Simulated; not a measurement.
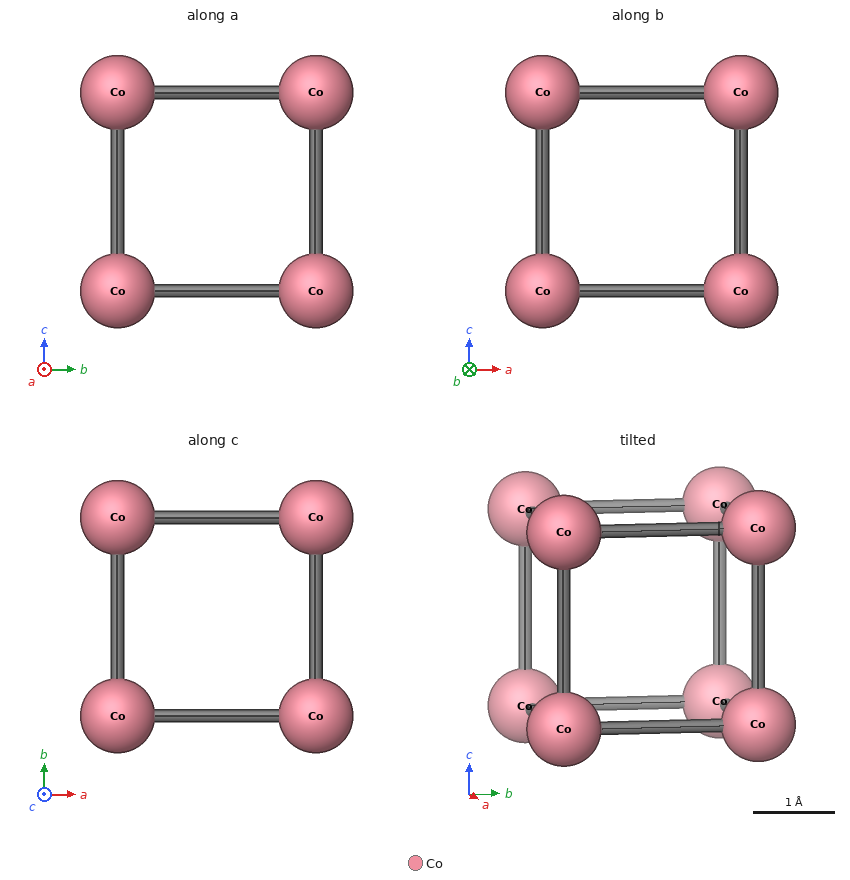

Drawn in the ball-and-stick manner and seen along the a axis, along the b axis, along the c axis and slightly off an axis. Thin lines show the conventional unit cell, with boundary atoms drawn in all their periodic places.

Lattice parameters: a = 2.4493 Å, b = 2.4493 Å, c = 2.4493 Å, α = 90.000°, β = 90.000°, γ = 90.000°.

Reconstruct the structure as a CIF with its space group and independent sites.

```cif
data_structure
_symmetry_space_group_name_H-M 'P m -3 m'
_symmetry_Int_Tables_number 221
_cell_length_a 2.4493
_cell_length_b 2.4493
_cell_length_c 2.4493
_cell_angle_alpha 90.000
_cell_angle_beta 90.000
_cell_angle_gamma 90.000
_cell_volume 14.69
loop_
_atom_site_label
_atom_site_type_symbol
_atom_site_symmetry_multiplicity
_atom_site_Wyckoff_symbol
_atom_site_fract_x
_atom_site_fract_y
_atom_site_fract_z
_atom_site_occupancy
Co1 Co 1 a 0.0000 0.0000 0.0000 1
```

Its origin is a structure type filled with this element by a generator (whether the element takes this form wasn't checked). Earlier steps of the study may have refined or changed the cell and positions. An electronic-structure calculation with the program was run on it.

At this level of theory the cell isn't at rest (stretched, at -12 GPa), so its distances can differ from those at equilibrium, the more so the softer the solid.

Run time: the revPBE equation of state behind this took 3.3 s (wall time) on 2 threads of Arm Neoverse V1. The host was shared, and the program was a development build.
